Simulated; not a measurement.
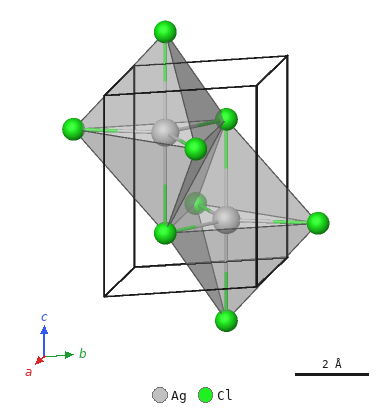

Shown here is a polyhedral view of the crystal, taken slightly off an axis. The lines enclose the conventional unit cell; boundary atoms appear with their images. A few atoms beyond the faces are included.

AgCl, space group P6_3/mmc (No. 194), a = 4.452 Å, b = 4.452 Å, c = 5.639 Å, α = 90.00°, β = 90.00°, γ = 120.00°. Origin of the cell: a structure type filled with these elements by a generator (whether the compound takes this form wasn't checked). The cell was then strained or its atoms displaced on purpose. It went into a calculation with the program.

This one geometry was computed with an electronic-structure code (DFT, plane waves, PAW) at three levels of theory: r2SCAN, PBE and HSE06. It was relaxed with r2SCAN and then strained.

How does the band gap change with the level of theory?

Answer. PBE: a gap of 1.34 eV, indirect; r2SCAN: a gap of 1.79 eV, indirect; HSE06: a gap of 2.82 eV, indirect.

Collect the results in a table.

Answer.
| level | cutoff (eV) | k-mesh of the run's cell | gap (eV) | pressure (GPa) |
| --- | --- | --- | --- | --- |
| r2SCAN | 500 | 6×6×4 | 1.79 | 2.0 |
| PBE | 420 | 6×6×4 | 1.34 | 3.2 |
| HSE06 | 420 | 6×6×4 | 2.82 | 3.0 |

Gaps are taken on the k-mesh, the band path or extra points of each run.

Wall times with 4 atoms in the input: PBE single point, 2.8 s; r2SCAN single point, 6.4 s; HSE06 single point, 2.1 min. They ran on 4 threads of Arm Neoverse N1. Launch command: `dft run input.yaml --threads 4 --pin off --max-ram 3686MiB --backend cpu --events-out ev --progress --plain --runs-dir out`. This isn't a like-for-like benchmark. The hosts were shared with other jobs. The program was a development build.
